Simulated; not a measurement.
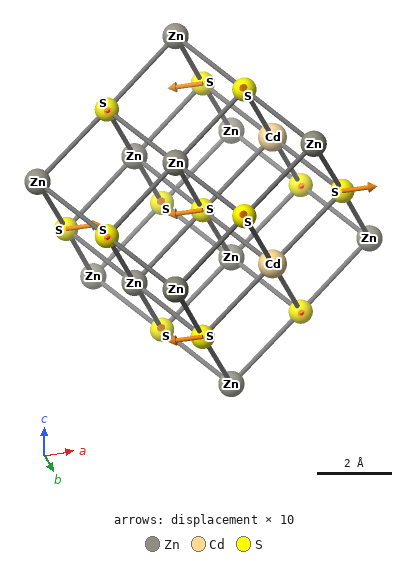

This is a relaxation of a crystal of Zn₃CdS₄ (built on the Ca3CdO4-65 type type). The starting structure is drawn; orange arrows show the displacements (the part carried along by the change of the cell is left out), 10 times their true length.

A ball-and-stick model of the atoms within 5.0 Å of the atom that moves most (axes of the conventional cell (2 times the calculation's cell)), seen from a free direction. Lengths and directions refer to the drawn axes.

Theory: DFT, PBEsol, plane waves, PAW. Set-up: plane-wave cutoff 420 eV; k-point mesh 4 × 4 × 6; occupations fermi dirac; smearing width 0.03 eV; no spin polarisation; cell and atoms relaxed; force threshold 0.01 eV/Å; at most 120 steps.

> Atoms of which element are displaced furthest, and by how much?

Sulfur: up to 0.099 Å, against 0.000 Å for zinc.

> What happened in the run?

After 8 accepted moves (9 points after the start) the energy has fallen by 205 meV per atom. Largest force component: 0.39 eV/Å at the start, 0.00098 eV/Å at the end. Pressure: −12.36 GPa at the start and −0.02 GPa at the end. The SCF was repeated once at an unchanged geometry on a basis and grid sized afresh for the cell, which shifted the energy by 1.1 meV per atom at most. The largest moves relative to the cell, 0.099 Å, are those of S atoms. Zn and Cd stay in place. The volume changes by −19.8 %, with a 7.765 → 7.253 Å (−6.6 %), b 11.021 → 10.246 Å (−7.0 %), c 3.912 → 3.614 Å (−7.6 %). Among the contacts that change: S–Zn 2.741 → 2.477 Å, S–Zn 2.727 → 2.509 Å, S–Zn 2.756 → 2.561 Å, Cd–S 2.784 → 2.614 Å. Bond angles that change, for instance: Zn–S–Zn 179.1° → 174.7°, Cd–S–Cd 89.8° → 86.2°, S–Cd–S 89.8° → 86.2°. The space group stays Cmmm (No. 65).

The PBEsol relaxation behind this (8 atoms in its input) needed 41 s (wall time) on 4 threads of Arm Neoverse V1, with a peak memory of 0.66 GiB. Command: `dft run input.yaml --threads 4 --pin off --max-ram 4608MiB --backend cpu --events-out ev --progress --plain --runs-dir out`. The host was shared, and the program was a development build.
